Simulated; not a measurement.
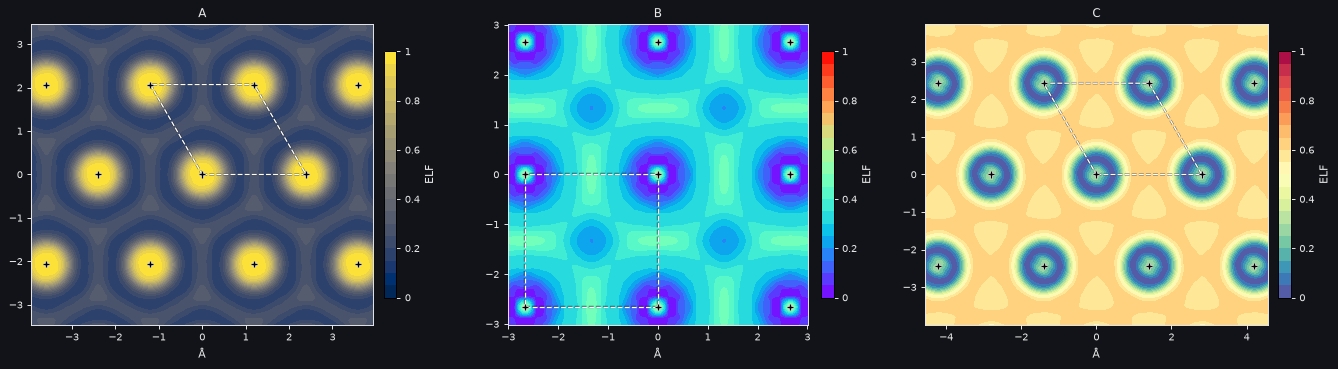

The electron localisation function of 3 systems, each on a plane through atoms (crosses mark nuclei in the plane).

All numbers below come from an electronic-structure code, DFT, LDA (PW92), plane waves (420 eV) with PAW, scalar-relativistic.

System 1: Co, the (001) plane of the conventional cell. Space group P6₃/mmc; set up as Co, dhcp; a generated structure, not necessarily the stable one; a base cell at its own volume; computed without spin polarisation.

```
Co
1.0
     2.39035    0.00000    0.00000
    -1.19517    2.07010    0.00000
     0.00000    0.00000    7.78092
Co
4
Direct
  0.00000 0.00000 0.00000
  0.00000 0.00000 0.50000
  0.33333 0.66667 0.25000
  0.66667 0.33333 0.75000
```

System 2: Al, the (001) plane of the conventional cell. Space group P6₃/mmc; set up as Al, dhcp; a generated structure, not necessarily the stable one; a base cell at its own volume.

```cif
data_structure
_symmetry_space_group_name_H-M 'P 1'
_symmetry_Int_Tables_number 1
_cell_length_a 2.8063
_cell_length_b 2.8063
_cell_length_c 9.3050
_cell_angle_alpha 90.000
_cell_angle_beta 90.000
_cell_angle_gamma 120.000
_cell_volume 63.46
loop_
_atom_site_label
_atom_site_type_symbol
_atom_site_fract_x
_atom_site_fract_y
_atom_site_fract_z
_atom_site_occupancy
Al1 Al 0.00000 0.00000 0.00000 1
Al2 Al 0.00000 0.00000 0.50000 1
Al3 Al 0.33333 0.66667 0.25000 1
Al4 Al 0.66667 0.33333 0.75000 1
```

System 3: Ga, the (010) plane of the conventional cell. Space group Pm-3m; set up as Ga, simple cubic; a generated structure, not necessarily the stable one; changed on purpose from its base cell (volume × 1.04); computed pressure about −2 GPa in this cell; computed without spin polarisation.

```
Ga
1.0
     2.65940    0.00000    0.00000
     0.00000    2.65940    0.00000
     0.00000    0.00000    2.65940
Ga
1
Direct
  0.00000 0.00000 0.00000
```

**Match each panel to its system.**

Panel A is system 1, Co: the plane holds Co. Co–Co (2.39 Å): the ELF is about 0.25 at the midpoint; no shared electron pair shows on this line. Panel B is system 3, Ga: the plane holds Ga. Ga–Ga (2.66 Å): the ELF is about 0.45 at the midpoint. Panel C is system 2, Al: the plane holds Al. Al–Al (2.81 Å): the ELF peaks at about 0.65 between the atoms.

Time and hardware: 3 timed runs behind this took 0.77 to 8.9 s of wall time each, on 2 threads (processor not recorded). The program was a development build.
